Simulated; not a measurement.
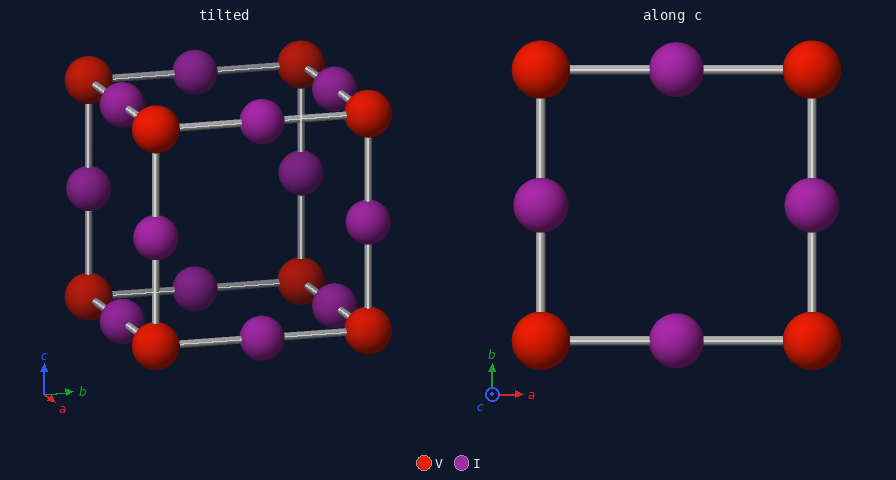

The image is a ball-and-stick drawing of a crystal, viewed slightly off an axis and along the c axis. One conventional unit cell is framed, with atoms on its boundary repeated.

VI$_{3}$, ReO₃ type, space group Pm-3m (No. 221), a = 5.733 Å, b = 5.733 Å, c = 5.733 Å, α = 90.00°, β = 90.00°, γ = 90.00°. The cell started as a structure type filled with these elements by a generator (whether the compound takes this form wasn't checked). Earlier steps of the study, as a rule a relaxation of our own, may have changed the cell and positions, so they can lie some per cent off the listed ones. It went into a calculation with the program.

This one geometry was computed with an electronic-structure code (DFT, plane waves, PAW) at four levels of theory: PBE+U (U_eff = 3.00 eV on V d), PBE+U (U_eff = 3.25 eV on V d), PBE+U (U_eff = 1.00 eV on V d) and PBE+U (U_eff = 7.00 eV on V d).

Which level gives the highest pressure at this volume, and what does that say about its equilibrium volume?

Answer. Highest: PBE+U (U_eff = 7.00 eV on V d) (1.3 GPa), which points to the largest equilibrium volume. Lowest, with the smallest volume: PBE+U (U_eff = 1.00 eV on V d) (-1.5 GPa). Levels within 0.5 GPa of each other can't be told apart.

How does the band gap change with the level of theory?

Answer. All levels give a metal.

Collect the results in a table.

Answer.
| level | cutoff (eV) | k-mesh of the run's cell | gap (eV) | pressure (GPa) | absolute moment (μB/atom) |
| --- | --- | --- | --- | --- | --- |
| PBE+U (U_eff = 3.00 eV on V d) | 420 | 6×6×3 | metal | -0.1 | 0.82 |
| PBE+U (U_eff = 3.25 eV on V d) | 420 | 6×6×3 | metal | 0.0 | 0.82 |
| PBE+U (U_eff = 1.00 eV on V d) | 420 | 6×6×3 | metal | -1.5 | 0.74 |
| PBE+U (U_eff = 7.00 eV on V d) | 420 | 6×6×3 | metal | 1.3 | 0.82 |

Gaps are taken on the k-mesh, the band path or extra points of each run.

Run times: 4 timed runs behind this (inputs of 8 atoms) took 21 s to 5.1 min of wall time each, on 2 threads of Arm Neoverse V2. Launch command: `dft run input.yaml --threads 2 --pin off --max-ram 2662MiB --backend cpu --events-out ev --progress --plain --runs-dir out`. The hosts were shared with other jobs. The program was a development build.
